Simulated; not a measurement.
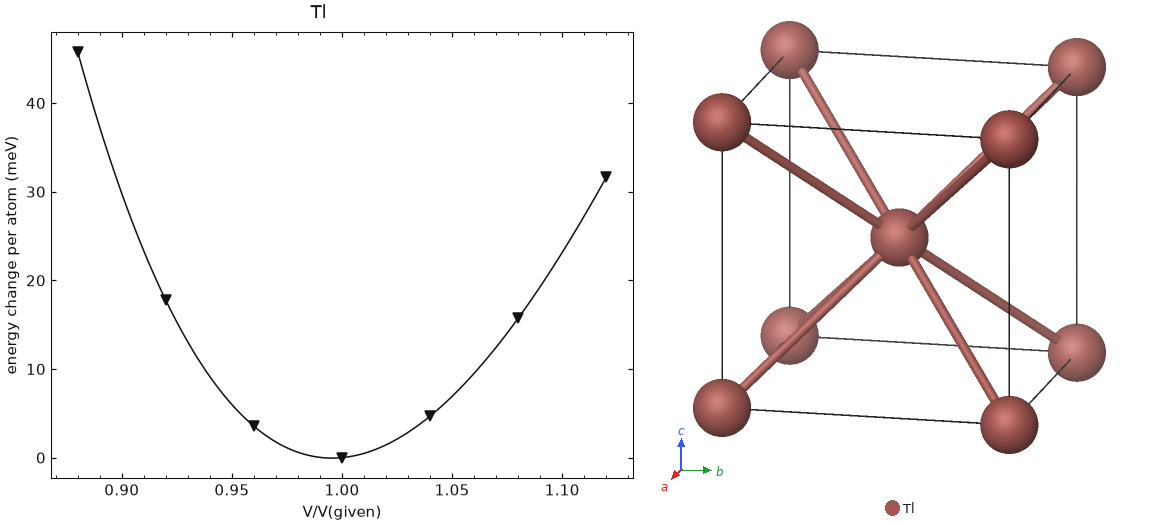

Plotted: energy change per atom against V/V(given) for Tl, space group Im-3m (No. 229). The conventional cell is drawn beside the plot.

Cell as given: a = 3.445 Å, b = 3.445 Å, c = 3.445 Å, α = 109.47°, β = 109.47°, γ = 109.47°; 1 atom.

Method: plane-wave DFT, scalar-relativistic PAW made under PBE with cores redone for the functional, no dispersion; the given relaxed cell is scaled uniformly, energy at zero smearing counts from the unscaled cell, pressure at the given Fermi-Dirac smearing is positive in compression. Level: PBE, no spin polarisation.

wave cutoff 420 eV; smearing width 0.1 eV; k mesh 18×18×18.

V(given) is 31.47 Å³/atom.

What equilibrium volume and bulk modulus follow from the curve?

Answer. A third-order Birch–Murnaghan fit gives V0 = 31.33 Å³/atom, B0 = 26.7 GPa and B′ = 5.4.

Timing: 7 timed runs behind this (PBE equation of state) took 4.5 to 5.6 s of wall time each (median 5.2 s), on one thread (processor not recorded). The program was a development build.
